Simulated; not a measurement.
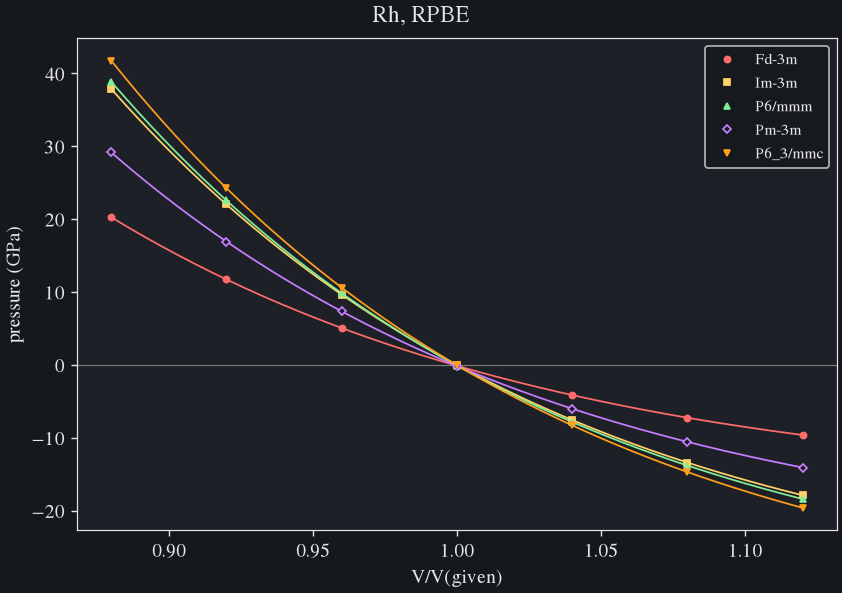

Method: plane-wave DFT, scalar-relativistic PAW made under PBE with cores redone for the functional, no dispersion; the given relaxed cell is scaled uniformly, energy at zero smearing counts from the unscaled cell, pressure at the given Fermi-Dirac smearing is positive in compression. Level: RPBE, no spin polarisation.

| setting | value |
| --- | --- |
| wave cutoff | 420 eV |
| smearing width | 0.1 eV |

Pressure against V/V(given), with one curve for each structure, for Rh.

Settings that differ: Fd-3m: k mesh 11×11×11; Im-3m: k mesh 16×16×16; P6/mmm: k mesh 9×9×13; Pm-3m: k mesh 14×14×14; P6_3/mmc: k mesh 15×15×4; V(given) differs: Fd-3m 21.52 Å³/atom, Im-3m 14.79 Å³/atom, P6/mmm 14.75 Å³/atom, Pm-3m 16.70 Å³/atom, P6_3/mmc 14.36 Å³/atom.

The fitted equilibrium volumes, smallest first, are P6_3/mmc 14.32, P6/mmm 14.71, Im-3m 14.75, Pm-3m 16.64, Fd-3m 21.42 Å³/atom. The fitted bulk moduli, smallest first, are Fd-3m 117, Pm-3m 168, Im-3m 215, P6/mmm 222, P6_3/mmc 237 GPa. For Fd-3m, the pressure falls from 20.28 GPa at V/V(given) 0.88 to −9.61 GPa at 1.12, and changes sign near 1.00. For Im-3m, the pressure falls from 37.89 GPa at V/V(given) 0.88 to −17.88 GPa at 1.12, and changes sign near 1.00. For P6/mmm, the pressure falls from 38.89 GPa at V/V(given) 0.88 to −18.40 GPa at 1.12, and changes sign near 1.00.

Cost: 35 timed runs behind this (RPBE equation of state) needed 0.72 to 3.3 s of wall time each (median 1.3 s), on 2 threads of Arm Neoverse V1 or Arm Neoverse V2 (where recorded). Some hosts were shared with other jobs. The program was a development build.
